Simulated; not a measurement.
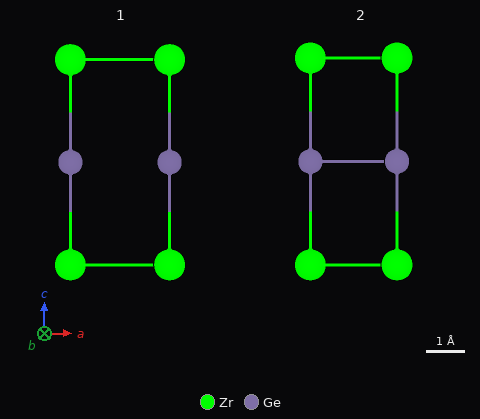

Two geometries of a crystal of ZrGe (a generated structure, set up in P6/mmm) (coarse preliminary run), drawn at one scale. One is the start of a relaxation, the other its converged end. Style: ball-and-stick. Shown: the cell of the calculation, along the b axis.

Level of theory: DFT PBE, scalar-relativistic, plane waves, PAW. Settings: plane-wave cutoff 420 eV; k-point mesh 6 × 6 × 4; occupations gaussian; smearing width 0.1 eV; no spin polarisation; cell and atoms relaxed; force threshold 0.04 eV/Å; at most 70 steps.

Which of the two is the end point?

Answer. Structure 1 is the relaxed one. The energy falls by 582 meV per atom in 5 accepted moves (7 points after the start). All forces vanish by symmetry, so only the cell relaxes. The pressure goes from 30.87 to 0.08 GPa. At 2 points the geometry stayed and the basis and grid were re-selected for the new cell (energy shift of 8.8 meV per atom at most each time). No atom moves by more than 0.005 Å relative to the cell. Cell: a = b 2.681 → 3.071 Å (+14.5 %), c 5.545 → 5.501 Å (−0.8 %). Volume +30.1 %. Near-neighbour distances that change, for instance: Ge–Ge 2.681 → 3.071 Å, Zr–Zr 2.681 → 3.071 Å, Ge–Zr 2.773 → 2.751 Å. The space group stays P6/mmm (No. 191).

Limits of the set-up: the k-point mesh may be coarse for a cell with partly filled bands.

Cost: the PBE cell relaxation behind this (2 atoms in its input) took 13 s of wall time on one thread of Intel Xeon at 2.7 GHz, with a peak memory of 0.36 GiB. The command was `dft run input.yaml --threads 1 --pin off --max-ram 2560MiB --backend cpu --events-out ev --progress --plain --runs-dir out`. The host was shared, and the program was a development build.
